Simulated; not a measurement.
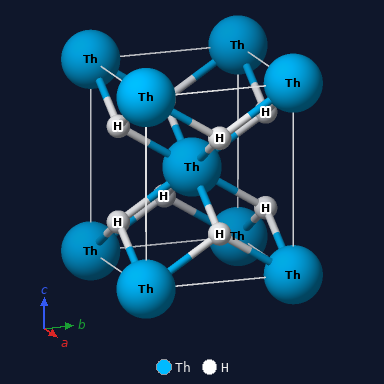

System: ThH₂, space group I4/mmm (No. 139) (cell built by us, not taken from a database). The picture shows the conventional cell.

Starting cell:
```yaml
crystal:
  lattice:
    - [-2.00923, 2.00923, 2.53318]
    - [2.00923, -2.00923, 2.53318]
    - [2.00923, 2.00923, -2.53318]
  atoms:
    - { symbol: Th, position: [0.00000, 0.00000, 0.00000] }
    - { symbol: H, position: [0.75000, 0.25000, 0.50000] }
    - { symbol: H, position: [0.25000, 0.75000, 0.50000] }
```

Method: plane-wave density functional theory, PAW datasets, Gaussian smearing 0.15 eV: harmonic lattice thermodynamics at fixed volume from displacements in the supercell given; kB is Boltzmann's constant. Level: r2SCAN, no spin polarisation.

| setting | value |
| --- | --- |
| PAW set | soft_2 |
| wave cutoff | 500 eV |
| symmetry use | detected |
| k mesh of unit cell | 12×12×12 |
| supercell | (2, 2, 2) |

Describe the result: the phonon free energy, phonon entropy and phonon heat capacity against temperature. The temperature takes the values 100, 200, 300, 400, 500, 600, 700, 800, 900, 1000 K.

The phonon free energy falls from 124 meV/atom at temperature 100 K to −102 meV/atom at 1000 K. The phonon entropy rises from 0.801 kB/atom at temperature 100 K to 4.507 kB/atom at 1000 K. The phonon heat capacity rises from 0.850 kB/atom at temperature 100 K to 2.701 kB/atom at 1000 K. The zero point phonon energy is 127 meV/atom.

| temperature (K) | phonon free energy (meV/atom) | phonon entropy (kB/atom) | phonon heat capacity (kB/atom) |
| --- | --- | --- | --- |
| 100 | 124 | 0.801 | 0.850 |
| 200 | 114 | 1.450 | 1.049 |
| 300 | 99 | 1.937 | 1.399 |
| 400 | 81 | 2.392 | 1.776 |
| 500 | 58 | 2.822 | 2.074 |
| 600 | 32 | 3.221 | 2.289 |
| 700 | 3 | 3.586 | 2.444 |
| 800 | −30 | 3.920 | 2.556 |
| 900 | −65 | 4.226 | 2.638 |
| 1000 | −102 | 4.507 | 2.701 |

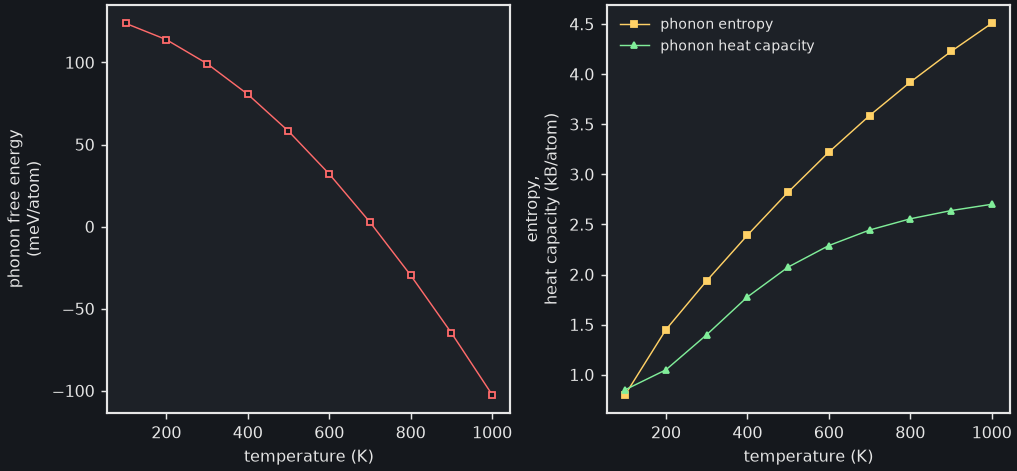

Note: a metal or a gap under 0.1 eV, low and unstable modes depend on mesh and smearing.

The r2SCAN phonon run behind this needed 2.3 min on 4 threads of Intel Xeon Platinum 8488C (Sapphire Rapids), with a peak memory of 4.4 GiB. The command was `dft run input.yaml --threads 4 --pin off --max-ram 8192MiB --backend cpu --events-out ev --progress --plain --runs-dir out`. The host was shared, and the program was a development build.
